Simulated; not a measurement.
# Field-gradient calculation, with input and output: VO2 (part 1 of 2)

The run: field-gradient calculation of VO2 (12 atoms in the cell). Method and program: DFT, PBEsol, plane-wave PAW, default files, scalar-relativistic, spin-polarised.

It belongs to a series of runs on one base structure; here: functional PBEsol at the relaxed positions. Figures and captions count atoms from 1; the log counts them from 0 in places.

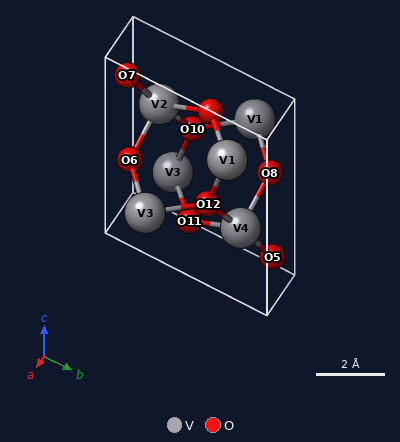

*The input geometry (ball-and-stick view of the reduced cell, seen slightly off an axis; atoms are numbered from 1 in the order of the input).*

### Input
```yaml
crystal:
  lattice:
    - [5.3488734658, 0.0, 0.0]
    - [0.0, 4.517, 0.0]
    - [-2.2919801254, 0.0, 4.8618362894]
  atoms:
    - { symbol: V, position: [0.2469631116, 0.0060791173, 0.231990778], spin: 1.0 }
    - { symbol: V, position: [0.7530368884, 0.5060791173, 0.268009222], spin: 1.0 }
    - { symbol: V, position: [0.7530368884, 0.9939208827, 0.768009222], spin: 1.0 }
    - { symbol: V, position: [0.2469631116, 0.4939208827, 0.731990778], spin: 1.0 }
    - { symbol: O, position: [0.1019127625, 0.796204632, 0.8970293757] }
    - { symbol: O, position: [0.8980872375, 0.296204632, 0.6029706243] }
    - { symbol: O, position: [0.8980872375, 0.203795368, 0.1029706243] }
    - { symbol: O, position: [0.1019127625, 0.703795368, 0.3970293757] }
    - { symbol: O, position: [0.401026235, 0.3028517132, 0.0965846983] }
    - { symbol: O, position: [0.598973765, 0.8028517132, 0.4034153017] }
    - { symbol: O, position: [0.598973765, 0.6971482868, 0.9034153017] }
    - { symbol: O, position: [0.401026235, 0.1971482868, 0.5965846983] }
magnetization:
  spin_polarized: true
kpoints:
  mp_grid: { grid: [8, 8, 8] }
scf:
  occupations: { method: fermi_dirac, width: 0.05 }
hamiltonian:
  xc: pbesol
  pseudopotentials: { kind: paw }
output:
  forces: true
  stress: true
  populations: true
  efg:
    quadrupole_moments_barn: { V: -0.052, O: -0.02558 }
    contact_densities: true
```

Run as:
```bash
dft run input.yaml --threads 4 --pin off --max-ram 8192MiB --backend cpu --events-out ev --progress --plain --runs-dir out
```

### What the program printed
```
Engine: dft, x86_64-unknown-linux-gnu
Pseudopotentials: kind: paw
Pseudopotential: V, paw, valence charge 13, recommended cutoff 420 eV (normal), V.paw
Pseudopotential: O, paw, valence charge 6, recommended cutoff 420 eV (normal), O.paw
Functional definition: PBEsol
  exchange = pbesol_x
  correlation = pbesol_c
Crystal: 12 atoms, lattice volume = 117.466 Å³
Basis set: ecut = 420 eV, 2309 PW (Γ), exchange–correlation on 72×64×72 points (8 copies of the dense FFT grid, shifted against one another)
Bands: 64, of which v1, the nominal top of the filled ones, is band 50 counted from 1 (49 counted from 0)
Symmetry: 4 space group operations
Space group: P21/c (ITA 14), of the structure as read, at distance tolerance 4.9e-5 Å
Magnetic group: BNS 14.75 (UNI 82), of the structure as read, at distance tolerance 4.9e-5 Å
k-points: 170 of 512
Non-local potential: V, projectors of the file, l = 0: 3, l = 1: 2, l = 2: 3, l = 3: 1
Non-local potential: O, projectors of the file, l = 0: 2, l = 1: 2, l = 2: 1
PAW form: soft (Blöchl's): semilocal exchange-correlation on the pseudo side does not see the compensation charge
PAW frozen core: V, regenerated for the run's functional, and the local potential with it (the file was generated under x = pbe(κ = 0.804, μ = 0.2195149727645171), c = pbe(β = 0.06672455060314922))
PAW frozen core: O, regenerated for the run's functional, and the local potential with it (the file was generated under x = pbe(κ = 0.804, μ = 0.2195149727645171), c = pbe(β = 0.06672455060314922))
PAW one-centre angular grid: V, 590 points (default); XC on 64 Gauss nodes
PAW one-centre angular grid: O, 110 points (default); XC on 64 Gauss nodes
Initial density: superposition of atomic densities (chi_scale 0.1, normalization cell, long waves kept (reshape's long-wave potential 0.00 eV rms))
Starting moments: Σ|m| = 4 μB on 4 of 12 sites
Initial wavefunctions: pseudopotential atomic-orbital guess
Functional: x = pbesol(κ = 0.804, μ = 0.12345679012345678), c = pbesol(β = 0.046)
iter 1 solved again at ethr=2.27e-3 eV; its pass at ethr=3.10e-3 eV (dr2=2.27e0 eV) is discarded
SCF iter   1: F=—  HF=-16037.511340 eV  |F-HF|=—  |Δ(HF+E_count)|=         —  Δρ=2.89e-2 (↑2.65e-2 ↓2.89e-2)  dr2=2.29e0  dr2_m=2.04e-1  M=3.988 μB ∫|m|=4.450 μB  β_m=0.30  ethr=2.27e-3  ⟨swp⟩=1.1  Hψ=96806  notcnv=0
Mixer restart at iter 1: flushing history
preconditioner: auto → Kerker (q_TF=auto, 2.656 Å⁻¹)  [metal: Δε(μ)=0.001 eV  Ē_g=9.846 eV  σ=0.050 eV  W_gap=0.00  n_scr=34 (ndim 8)  ℏωp=28.3 eV  f_vac=0.000  D(μ)=5.62/eV (n_scr^D=50)]
spin=Collinear: Kerker preconditioning applied to the charge; magnetization (m = ρ↑ − ρ↓) channel mixes plain (no charge-response kernel on spin).
SCF iter   2: F=—  HF=-16036.484427 eV  |F-HF|=—  |Δ(HF+E_count)|=    1.03e0  Δρ=2.24e-2 (↑2.24e-2 ↓2.05e-2)  dr2=1.44e0  dr2_m=1.19e-1  M=3.994 μB ∫|m|=4.543 μB  β_m=0.62  ethr=2.27e-3  ⟨swp⟩=2.0  Hψ=26005  notcnv=0  defer=1
SCF iter   3: F=—  HF=-16036.687172 eV  |F-HF|=—  |Δ(HF+E_count)|=   2.03e-1  Δρ=7.88e-3 (↑7.66e-3 ↓7.88e-3)  dr2=3.61e-1  dr2_m=5.48e-3  M=3.998 μB ∫|m|=4.711 μB  β_m=0.68  ethr=1.44e-3  ⟨swp⟩=2.1  Hψ=35244  notcnv=0  defer=1
SCF iter   4: F=—  HF=-16036.536649 eV  |F-HF|=—  |Δ(HF+E_count)|=   1.51e-1  Δρ=3.88e-3 (↑3.88e-3 ↓3.47e-3)  dr2=5.87e-2  dr2_m=1.17e-3  M=3.999 μB ∫|m|=4.802 μB  β_m=0.84  ethr=3.61e-4  ⟨swp⟩=3.0  Hψ=41829  notcnv=0  defer=683
SCF iter   5: F=—  HF=-16036.579173 eV  |F-HF|=—  |Δ(HF+E_count)|=   4.25e-2  Δρ=1.98e-3 (↑1.98e-3 ↓1.32e-3)  dr2=1.19e-2  dr2_m=2.02e-4  M=3.999 μB ∫|m|=4.789 μB  β_m=0.92  ethr=5.87e-5  ⟨swp⟩=2.0  Hψ=35477  notcnv=0  defer=699
SCF iter   6: F=—  HF=-16036.583360 eV  |F-HF|=—  |Δ(HF+E_count)|=   4.19e-3  Δρ=9.35e-4 (↑9.35e-4 ↓7.84e-4)  dr2=3.14e-3  dr2_m=1.35e-5  M=3.999 μB ∫|m|=4.785 μB  β_m=0.82  ethr=1.19e-5  ⟨swp⟩=2.5  Hψ=41067  notcnv=0  defer=699
SCF iter   7: F=—  HF=-16036.583317 eV  |F-HF|=—  |Δ(HF+E_count)|=   4.23e-5  Δρ=4.83e-4 (↑4.83e-4 ↓3.87e-4)  dr2=8.30e-4  dr2_m=5.09e-6  M=3.999 μB ∫|m|=4.784 μB  β_m=0.82  ethr=3.14e-6  ⟨swp⟩=2.0  Hψ=30301  notcnv=0  defer=699
SCF iter   8: F=—  HF=-16036.583492 eV  |F-HF|=—  |Δ(HF+E_count)|=   1.75e-4  Δρ=1.39e-4 (↑1.22e-4 ↓1.39e-4)  dr2=7.85e-5  dr2_m=3.54e-7  M=3.999 μB ∫|m|=4.782 μB  β_m=0.91  ethr=8.30e-7  ⟨swp⟩=2.1  Hψ=30482  notcnv=0  defer=699
SCF iter   9: F=—  HF=-16036.583481 eV  |F-HF|=—  |Δ(HF+E_count)|=   1.10e-5  Δρ=3.55e-5 (↑3.55e-5 ↓2.28e-5)  dr2=3.24e-6  dr2_m=1.12e-7  M=3.999 μB ∫|m|=4.781 μB  β_m=0.95  ethr=7.85e-8  ⟨swp⟩=2.0  Hψ=31701  notcnv=0  defer=699
SCF iter  10: F=—  HF=-16036.583483 eV  |F-HF|=—  |Δ(HF+E_count)|=   1.35e-6  Δρ=1.09e-5 (↑1.09e-5 ↓8.73e-6)  dr2=3.58e-7  dr2_m=8.27e-9  M=3.999 μB ∫|m|=4.780 μB  β_m=0.98  ethr=3.24e-9  ⟨swp⟩=2.1  Hψ=30184  notcnv=0  defer=699
SCF iter  11: F=-16036.583483 eV  HF=-16036.583483 eV  |F-HF|=5.95e-9  |Δ(HF+E_count)|=   7.12e-8  Δρ=2.00e-6 (↑1.58e-6 ↓2.00e-6)  dr2=1.59e-8  dr2_m=3.58e-10  M=3.999 μB ∫|m|=4.780 μB  ethr=1.00e-10  ⟨swp⟩=5.5  Hψ=83764  notcnv=0
SCF 1 converged in 11 iterations: F = -16036.583483 eV  dr2 = 1.59e-8
  greatest PAW one-centre occupation: 1.000 electrons in one spin orbital (limit 2), on the V atom at site 3 (counted from 0), in its partial waves of l = 0
```

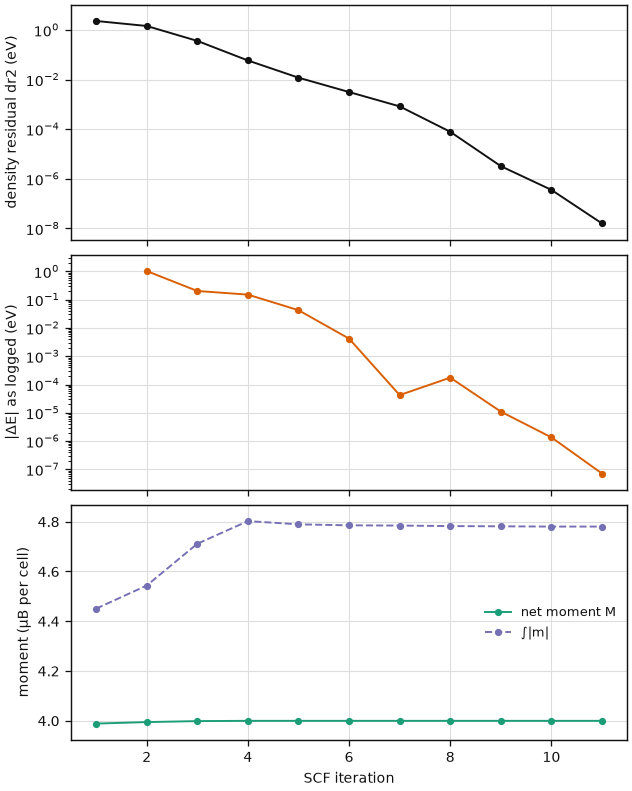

*Convergence of the self-consistent field: density residual dr2, size of the energy change and magnetic moment against the SCF iteration.*

The residual falls at every step. The net moment stays at 4.0 μB per cell.

```
SCF converged after 11 iterations
Magnetization: 3.9989 μB (51.9995 up, 48.0005 down)
Absolute magnetization: 4.7814 μB (∫|ρ↑−ρ↓|, with the PAW one-centre terms)
Spin contamination: 0.0683 ħ² per cell (⟨S²⟩ above its minimum at these occupations)
Per-site moments (μB) at R_I (Å): [(0.8008671114401412, 0.7736192952285725), (0.8008671114401421, 0.7736192952285729), (0.8008671114401413, 0.7736192952285726), (0.8008671114401421, 0.7736192952285725), (-0.042277226233925026, 0.77730562652438), (-0.0422772262339251, 0.7773056265243802), (-0.042277226233925116, 0.77730562652438), (-0.04227722623392504, 0.77730562652438), (-0.04097861623523354, 0.7736192952285725), (-0.0409786162352336, 0.7736192952285729), (-0.04097861623523351, 0.7736192952285726), (-0.04097861623523356, 0.7736192952285725)]
Free energy (F): -16036.583483 eV
Harris-Foulkes:  -16036.583483 eV  (|F-HF|=5.95e-9)
Internal energy: -16036.538124 eV  (E = F + TS)
E sigma→0 (E₀):  -16036.560804 eV
Entropy (-TS):   -0.045358 eV (-3.780 meV/atom)
Fermi energy:    10.994957 eV
--- Per-component energies (eV) ---
  E_band       = -885.496822
  E_kinetic    = 2733.833663
  E_local      = -7076.993531  (includes V_loc(G=0)·N_el)
  E_nonlocal   = 192.627160
  E_hartree    = 2861.187371
  E_xc         = -1098.247079
  E_vxc        = -1404.208411  (∫ρ·V_xc dr)
  E_paw        = -5551.497051  (= ΣΔE_a)
  E_vpaw       = -1053.148203  (= ΣTr[D̂ρ^β])
  E_aug_tail   = 0.020636  (compensation charges beyond the density's cutoff)
  E_ewald      = -8098.350314
  E_core_change = 0.881020  (= ΣΔE_core)
  E_smearing   = -0.045358  (= −TS)
  E_closure    = -0.000000  (closes the sum)
  Σ components = -16036.583483   (vs F -16036.583483, Δ=0.00e0)
--- Forces (eV/Å), atoms counted from 1 ---
  atom   1  V     -0.02928062    -0.01084985    -0.01833208
  atom   2  V      0.02928062    -0.01084985     0.01833208
  atom   3  V      0.02928062     0.01084985     0.01833208
  atom   4  V     -0.02928062     0.01084985    -0.01833208
  atom   5  O     -0.05135720     0.06600798     0.04030944
  atom   6  O      0.05135720     0.06600798    -0.04030944
  atom   7  O      0.05135720    -0.06600798    -0.04030944
  atom   8  O     -0.05135720    -0.06600798     0.04030944
  atom   9  O      0.02821047     0.02736805    -0.01004235
  atom  10  O     -0.02821047     0.02736805     0.01004235
  atom  11  O     -0.02821047    -0.02736805     0.01004235
  atom  12  O      0.02821047    -0.02736805    -0.01004235
  max |Σ_I F_I| component: 6.94e-18 eV/Å
--- Stress (GPa, compression-positive) ---
       -4.119428       0.000000      -2.687509
        0.000000      -2.329696      -0.000000
       -2.687509      -0.000000      -7.492769
  P = ⅓ Tr σ = -4.6473 GPa (-46.473 kbar)
```

Cost: the run behind this (12 atoms in its input) needed 49 s (wall time) on 4 threads of AMD EPYC 7B13 (Zen 3), with a peak memory of 1.8 GiB. The host was shared with other jobs. The program was a development build.
